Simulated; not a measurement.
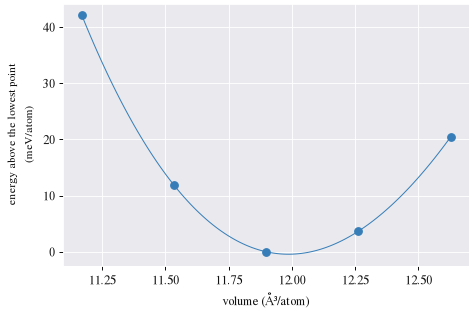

The figure shows the energy above the lowest point against volume for ZrO, space group Fm-3m (No. 225) (one of a set of cubic test structures, which need not be the stable phase).

Calculation (development build): equation of state of a cubic crystal from periodic Kohn-Sham density functional theory without spin, third-order Birch-Murnaghan fit to the free energies; pressure corrected for the finite basis. Level: r2SCAN.

structure type rock salt; atoms in cell 2; space group number 225; lattice centring face-centred primitive; k mesh 13×13×13; occupation method Fermi–Dirac; occupation width 0.1 eV; wave cutoff 500 eV; datasets soft-1 PAW; density tolerance 1e−07 eV; bands 13; density cutoff ratio 4; search for lower states default.

How stiff is the solid, and where is its volume at rest?

A third-order Birch–Murnaghan fit gives V0 = 11.99 Å³/atom, B0 = 215 GPa and B′ = 4.6.

Limits of the calculation: cubic model structure, not the ambient form.

The computed values:

```tsv
volume (Å³/atom)	energy above the lowest point (meV/atom)
11.17	42.1
11.53	11.8
11.90	0.0
12.26	3.7
12.63	20.4
```
